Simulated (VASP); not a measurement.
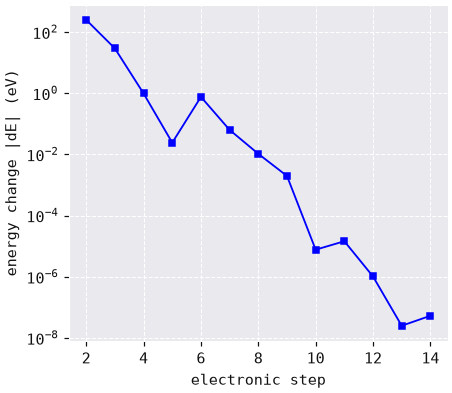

The plot shows the electronic steps of a calculation: energy change |dE|.

ZnSnP2 (R3m, 4 atoms in the cell); DFT, LDA, plane waves, PAW in VASP; cutoff 520 eV, 8×8×8 k-mesh, Fermi–Dirac smearing of 0.02 eV.

Did the calculation converge?

The run converged; it took 14 steps. The energy change falls unevenly and jumps up by a factor of two or more twice on the way down, most sharply at step 6 (by a factor of about 30). The jump at step 6 comes where the charge density, held fixed for the first 5 steps, starts to be updated.

What is the energy change at the start and at the end?

It starts near 300 and ends near 5 × 10⁻⁸ eV.

The LDA single point behind this (4 atoms in its input) needed 11 min of wall time on one MPI rank of Intel Xeon Platinum 8488C. Launch command: `mpirun -np 1 vasp_std`. The host was shared, so the time is rough.
